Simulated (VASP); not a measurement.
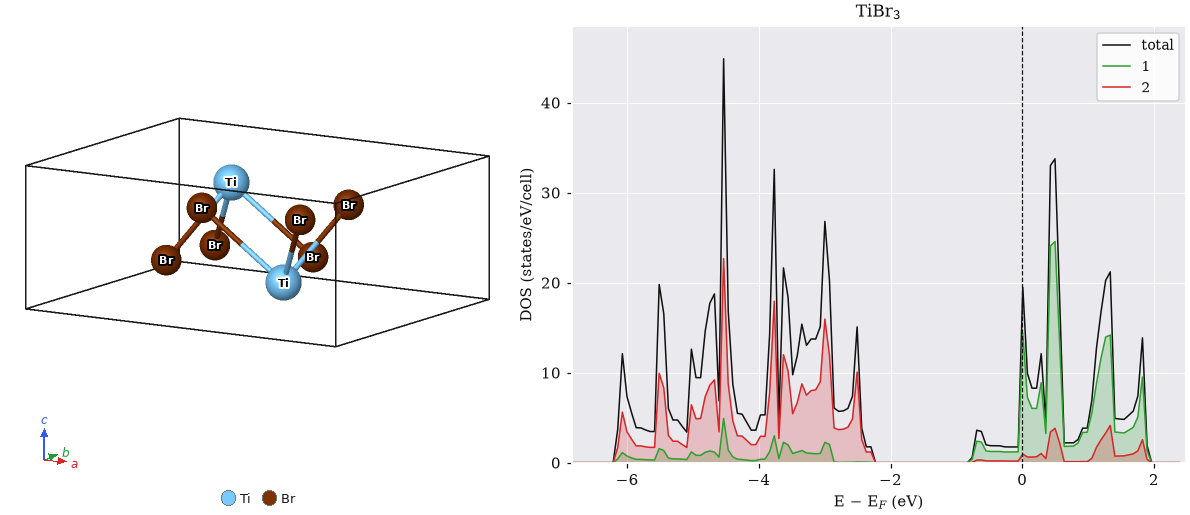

Density of states, beside the structure. Energies are counted from the Fermi level. The partial curves are projected inside the PAW spheres; the rest of the total lies in parts that aren't drawn and between the spheres.

System: TiBr₃, space group P6_3/mmc, 8 atoms in the cell; a = 10.851 Å, c = 3.311 Å (hexagonal axes).

Level of theory: PBE, VASP PAW PBE potentials, release 64 (Ti_sv, Br), no spin polarisation, no spin-orbit coupling, 4×4×10 k mesh in the self-consistent step, 520 eV cutoff, Gaussian smearing of 0.1 eV; code VASP 6.6.1.

### Assign each number in the legend. The candidates: Br, Ti.

1 is Ti; 2 is Br.

### Metal or insulator, and how many states lie at the Fermi level?

It is a metal. The density of states is about 9.7 per eV and cell at the Fermi level (mean within 0.1 eV) and changes fast nearby: within 0.3 eV it runs from 1.7 to 19 per eV and cell.

The density of states was taken on a 6×6×15 mesh with the tetrahedron method. Semilocal functionals often make such compounds metallic where correlation or magnetic order opens a gap, which also shifts bond lengths. The cell was built by a generator and needn't be a form met in nature.

The VASP run behind this (8 atoms in its input) took 6.9 min of wall time on 4 MPI ranks of Intel Xeon Platinum 8488C (Sapphire Rapids). Command: `mpirun -np 4 vasp_std > vasp.out`. The host was shared with other jobs, which can slow a run.
